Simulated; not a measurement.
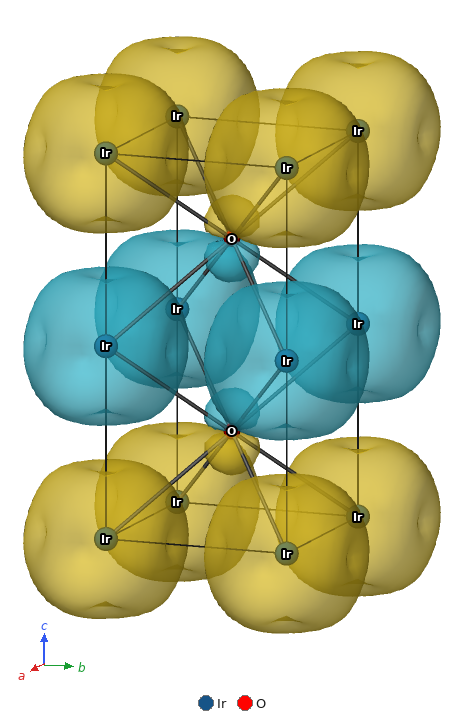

*IrO. Isosurfaces of the magnetisation density (up minus down) at +0.04 (yellow) and −0.04 e/Å³ (cyan), seen slightly off an axis. Sticks mark near contacts.*

Space group P4/mmm; started from the CsCl (B2) prototype, which need not be the ambient phase; spin-polarised.

All numbers below come from DFT r2SCAN, scalar-relativistic, plane waves, PAW.

Core electrons are frozen (PAW), and the valence fields are smoothed inside the atomic spheres.

```xyz
4
Lattice="2.7948 0.0000 0.0000 0.0000 2.7948 0.0000 0.0000 0.0000 5.6680" Properties=species:S:1:pos:R:3 pbc="T T T"
Ir    0.0000    0.0000    0.0000
O     1.3974    1.3974    1.4170
Ir    0.0000    0.0000    2.8340
O     1.3974    1.3974    4.2510
```

**Describe the spin distribution.**

The largest spin moments sit on Ir: +1.3 μB and −1.3 μB in one cell of 4 atoms: antiferromagnetic in this solution, which needn't be the ground state, with some nearest magnetic neighbours parallel and some opposed. The cell of the calculation (4 atoms) carries 0.0 μB of net spin moment.

Run time: the r2SCAN cell relaxation behind this (4 atoms in its input) took 6.7 min on one thread of virtual AMD Turin (Zen 5), with a peak memory of 0.94 GiB. The host was shared with other jobs. The program was a development build.
